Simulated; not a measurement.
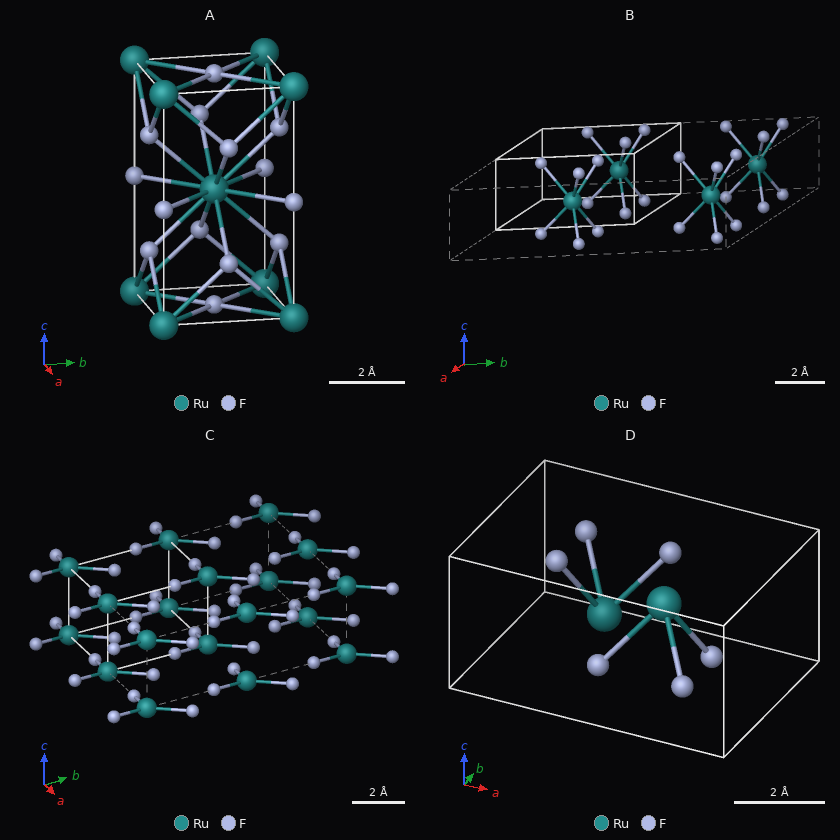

Four structures of RuF3, each relaxed to rest (conventional cells in solid outline, small ones repeated, each panel with its own scale). Method: DFT PBE, scalar-relativistic, plane waves, PAW, with collinear spins.

> Name the structure in each panel.

A: 8 atoms a cell on a body-centred tetragonal lattice, I4/mmm; B: 4 atoms a cell on a primitive hexagonal lattice, P-6m2; C: 4 atoms a cell on a primitive hexagonal lattice, P-62m; D: 8 atoms a cell on a primitive hexagonal lattice, P6_3/mmc.

> Rank them by energy, lowest first.

C, then B (+42 meV/atom), D (+106 meV/atom) and A (+404 meV/atom), energies at zero smearing.

> Collect the results in a table.

| panel | structure | E − E(lowest) (meV/atom) | volume (Å³/atom) | gap (eV) |
| --- | --- | --- | --- | --- |
| C | P-62m | 0 | 18.0 | metal |
| B | P-6m2 | 42 | 22.4 | metal |
| D | P6_3/mmc | 106 | 24.4 | 0.37 |
| A | I4/mmm | 404 | 10.5 | 0.15 |

Some of these may be structure types tried for this composition rather than known phases, and the most stable form need not be among them. Gaps are taken on the k-mesh, the band path or extra points of each run.

Wall time of the runs: PBE single point (4 atoms), 2.4 min; PBE cell relaxation (3 runs, 4 to 8 atoms), 2 to 2.9 min each. They ran on one thread of Arm Neoverse V1 or Intel Xeon 6975P-C (Granite Rapids). The times give a sense of scale, and aren't a controlled comparison. The hosts were shared, and the program was a development build.
